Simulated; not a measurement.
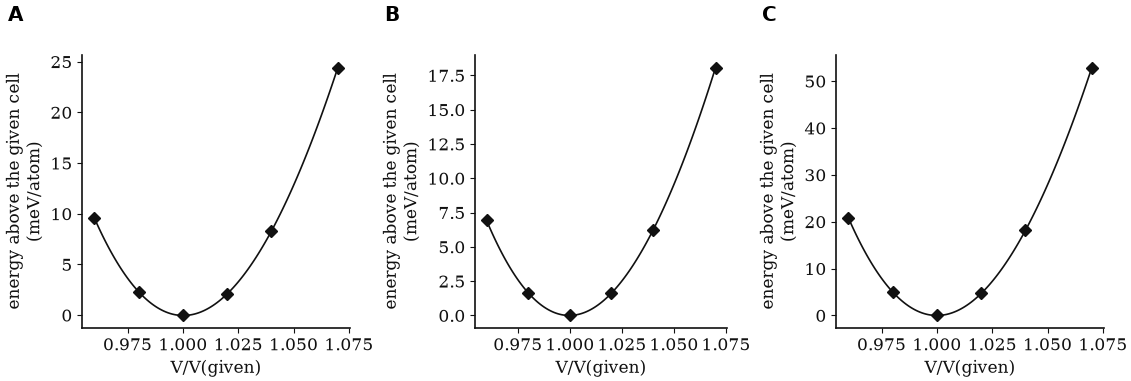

Each panel shows the energy above the given cell against V/V(given) for one of these solids: LaZn, Pm-3m (No. 221), 26.5 Å³/atom; YS, F-43m (No. 216), 28.5 Å³/atom; ZrOs, Pm-3m (No. 221), 17.5 Å³/atom.

How it was computed, with an electronic-structure code: plane-wave density functional theory, PAW datasets, Gaussian smearing 0.05 eV: equation of state, the given cell scaled in volume with shape and atoms relaxed at each volume (as far as symmetry leaves them free); third-order Birch-Murnaghan fit. Level: r2SCAN, no spin polarisation.

### Match the panels to the solids.

A is YS (energy above the given cell from 0.00 meV/atom to 24.42 meV/atom, V0 28.54 Å³/atom, B0 62.7 GPa); B is LaZn (energy above the given cell from 0.00 meV/atom to 18.07 meV/atom, V0 26.45 Å³/atom, B0 49.7 GPa); C is ZrOs (energy above the given cell from 0.00 meV/atom to 52.90 meV/atom, V0 17.5 Å³/atom, B0 223 GPa).

Cost: 18 of the runs behind this (r2SCAN single point; inputs of 2 atoms) took 2.8 to 29 s of wall time each (median 5.4 s), on 2 threads of various Arm Neoverse processors. The hosts were shared with other jobs. The program was a development build.
